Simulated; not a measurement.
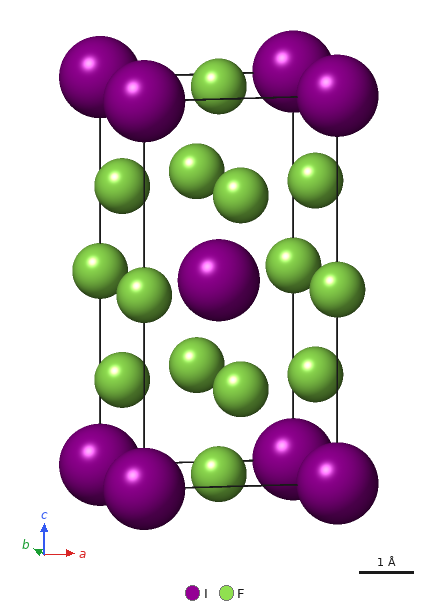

Spheres-only representation of a periodic structure, projected slightly off an axis. The conventional unit cell is drawn as a box.

Work out the formula from the picture.

IF₃. The cell holds 2 I, 6 F, counting shared atoms by their share.

Which Bravais lattice does it have?

Body-centred tetragonal.

State the space group and its number.

I4/mmm (No. 139), with I on 2a, F on 2b and F on 4d.

Starting structure: a textbook structure type filled with these elements (whether it is the usual form wasn't checked). The structure drawn was relaxed with DFT PBE, scalar-relativistic, plane waves, PAW.

Run time: the PBE cell relaxation behind this took 46 s (wall time) on one thread of Intel Xeon 6975P-C (Granite Rapids). Shared host; development build.
